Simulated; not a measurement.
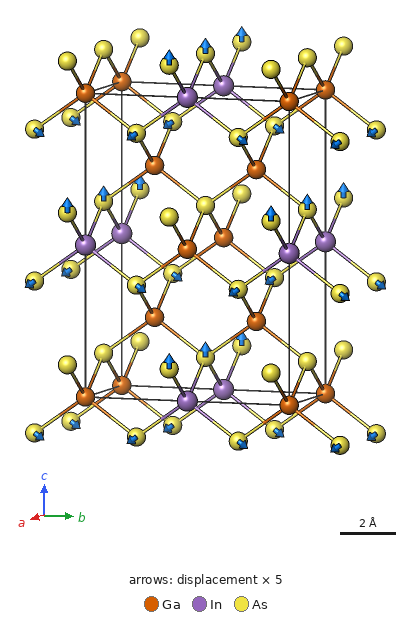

A relaxation of a crystal of InGa3As4 (a generated structure, set up in Amm2). The starting structure is drawn; blue arrows show the displacements (the part carried along by the change of the cell is left out), magnified 5 times.

A ball-and-stick model of the conventional cell (2 times the calculation's cell), seen slightly off an axis. Lengths and directions refer to the drawn axes.

These are results of DFT, PBE, plane waves, PAW, not measurements.

Input
```yaml
crystal:
  lattice:
    - [3.9616822355, 0.0, 0.0]
    - [0.0, 3.9616822355, 5.6026647472]
    - [0.0, -3.9616822355, 5.6026647472]
  atoms:
    - { symbol: Ga, position: [0.0, 0.0, 0.0] }
    - { symbol: Ga, position: [0.5, 0.0, 0.5] }
    - { symbol: Ga, position: [0.5, 0.5, 0.0] }
    - { symbol: In, position: [0.0, 0.5, 0.5] }
    - { symbol: As, position: [0.5, 0.125, 0.125] }
    - { symbol: As, position: [0.0, 0.125, 0.625] }
    - { symbol: As, position: [0.0, 0.625, 0.125] }
    - { symbol: As, position: [0.5, 0.625, 0.625] }
kpoints:
  mp_grid: { grid: [6, 4, 4] }
hamiltonian:
  xc: pbe
scf:
  occupations: { method: fermi_dirac, width: 0.02 }
relax:
  f_tol: 0.005
  cell: {}
output:
  write_density: true
  write_potential: true
  elf: true
  volumetric_format: npy
```

Launched with:
```bash
dft run input.yaml --threads 4 --pin off --max-ram 6451MiB --backend cpu --events-out ev --progress --plain --runs-dir out
```

> Atoms of which element are displaced furthest, and by how much?

Arsenic: up to 0.12 Å, against 0.01 Å for indium.

> What did the optimiser do to the structure, and how much energy did it gain?

After 4 accepted moves (5 points after the start) the energy has fallen by 129 meV per atom. Largest force component: 2.1 eV/Å at the start, 0.0031 eV/Å at the end. The pressure goes from 11.30 to 0.01 GPa. The SCF was repeated once at an unchanged geometry on a basis and grid sized afresh for the cell, which shifted the energy by 0.8 meV per atom at most. The largest move relative to the cell is that of As8, 0.12 Å along +c. By element the largest moves are As 0.12 Å, In 0.01 Å. Ga stays in place. Cell: a 3.962 → 4.141 Å (+4.5 %), b 7.923 → 8.294 Å (+4.7 %), c 11.205 → 11.730 Å (+4.7 %). Volume +14.5 %. Near-neighbour distances that change, for instance: In4–As6 2.426 → 2.630 Å, In4–As8 2.426 → 2.612 Å, Ga1–As5 2.426 → 2.539 Å, Ga1–As6 2.426 → 2.507 Å. Bond angles that change, for instance: As8–In4–As8 109.5° → 104.9°, In4–As8–In4 109.5° → 104.9°, Ga2–As8–Ga3 109.5° → 114.0°. The space group stays Amm2 (No. 38). Cost: 2.8 min on 4 threads of Intel(R) Xeon(R) Processor @ 2.50GHz (Skylake/Cascade Lake), on a shared host, peak memory 0.81 GiB.
